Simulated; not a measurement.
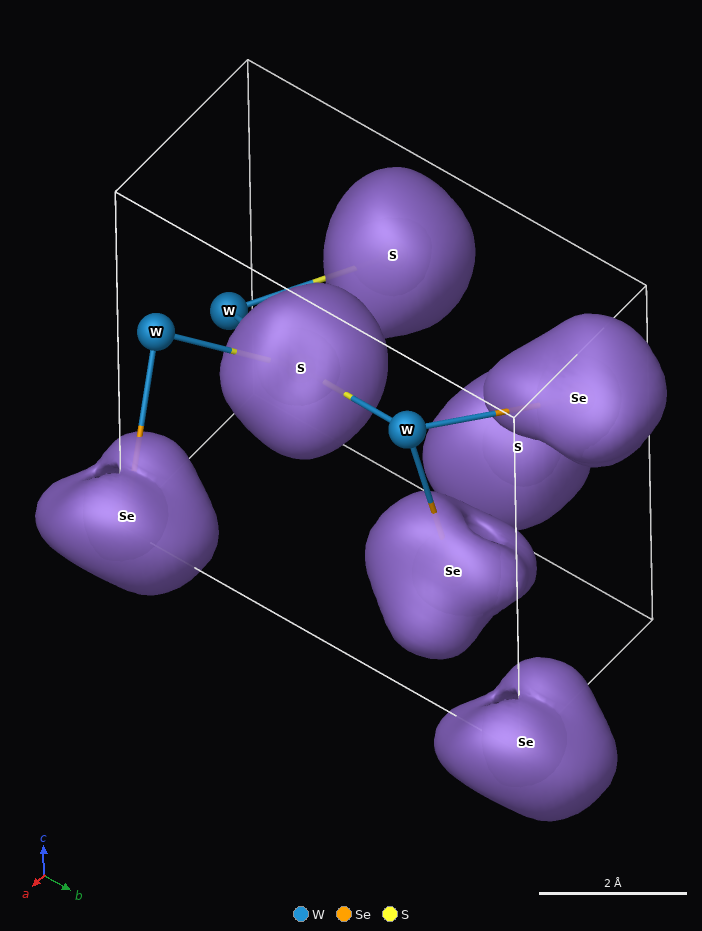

The picture shows: WSeS (amorphous cell). Isosurface of the ELF at 0.7 (purple), seen slightly off an axis. Only the valence region is drawn (cores and ρ < 0.01 e/Å³ removed). Sticks mark near contacts.

Computed with an electronic-structure code, DFT PBEsol, scalar-relativistic, plane waves, PAW.

Where are the electrons localised?

Answer. The ELF exceeds this value in three regions wrapped around S (the valence shell of each) and three regions wrapped around Se (the valence shell of each), counted in one cell of 9 atoms. Regions shared between cells count once. Along the contacts the grid gives the following. W–S (2.36 Å): the ELF peaks at about 0.85 in the valence shell of S, 0.8 Å from its nucleus, and is about 0.45 at the midpoint. W–Se (2.56 Å): the ELF is about 0.50 at the midpoint.

Cost: the PBEsol single point behind this (9 atoms in its input) needed 78 s (wall time) on 2 threads of Intel Xeon Platinum 8259CL (Skylake/Cascade Lake). The host was shared, and the program was a development build.
